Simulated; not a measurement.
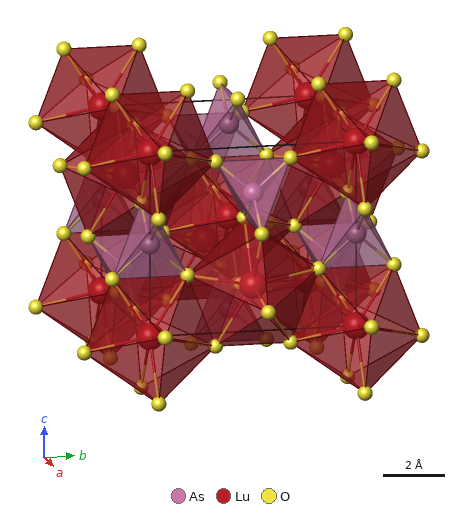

Reference structure: solid LuAsO4 (built on the zircon type). A polyhedral model of the conventional cell (2 times the calculation's cell), seen slightly off an axis. Lengths and directions refer to the drawn axes.

All numbers below come from DFT PBE, scalar-relativistic, plane waves, PAW. (plane-wave cutoff 420 eV; k-point mesh 6 × 6 × 6; occupations gaussian; smearing width 0.05 eV; no spin polarisation)

Change: The volume is changed by +2.0 %. The cell's shape and the atoms are relaxed at that volume.

Input
```yaml
crystal:
  lattice:
    - [-3.5481041026, 3.5481041026, 3.1656652388]
    - [3.5481041026, -3.5481041026, 3.1656652388]
    - [3.5481041026, 3.5481041026, -3.1656652388]
  atoms:
    - { symbol: As, position: [0.5, 0.5, 0.0] }
    - { symbol: As, position: [0.25, 0.75, 0.5] }
    - { symbol: Lu, position: [0.75, 0.25, 0.5] }
    - { symbol: Lu, position: [0.0, 0.0, 0.0] }
    - { symbol: O, position: [0.1384754581, 0.3206963743, 0.8177790838] }
    - { symbol: O, position: [0.6115245419, 0.9293036257, 0.6822209162] }
    - { symbol: O, position: [0.2470827095, 0.9293036257, 0.3177790838] }
    - { symbol: O, position: [0.5029172905, 0.3206963743, 0.1822209162] }
    - { symbol: O, position: [0.6793036257, 0.8615245419, 0.1822209162] }
    - { symbol: O, position: [0.0706963743, 0.7529172905, 0.6822209162] }
    - { symbol: O, position: [0.0706963743, 0.3884754581, 0.3177790838] }
    - { symbol: O, position: [0.6793036257, 0.4970827095, 0.8177790838] }
basis:
  ecutwfc: 420
  ecutrho_ratio: 4
kpoints:
  mp_grid: { grid: [6, 6, 6] }
hamiltonian:
  xc: pbe
scf:
  occupations: { method: gaussian, width: 0.05 }
output:
  forces: true
  stress: true
  eigenvalues: true
relax:
  f_tol: 0.01
  max_steps: 40
  cell: { stress_tol: 0.1, fix: [volume] }
```

Command:
```bash
dft run input.yaml --threads 4 --pin off --max-ram 8192MiB --backend cpu --events-out ev --progress --plain --runs-dir out
```

**What is the effect?**

The energy rises by 1.9 meV per atom. Pressure: 0.0 GPa before, −2.3 GPa after. The gap on the k-mesh: 3.67 eV before, 3.56 eV after. Cell: a = b 7.050 → 7.109 Å (+0.8 %), c 6.290 → 6.309 Å (+0.3 %). Volume +2.0 %. The largest moves relative to the cell, 0.008 Å, are those of 8 atoms (O5, O6, O7, O8 and others). O5 goes roughly along +b. As and Lu stay in place. Some distances before and after: Lu–O 2.284 → 2.310 Å, Lu–O 2.391 → 2.397 Å, As–O 1.709 → 1.715 Å. The space group stays I4_1/amd (No. 141).

Wall-clock times with 12 atoms in the input: PBE fixed-volume relaxation, 19 s; PBE cell relaxation, 39 s. They ran on 4 threads of Intel Xeon Gold 6455B (Sapphire Rapids). The times give a sense of scale, and aren't a controlled comparison. The hosts were shared with other jobs. The program was a development build.
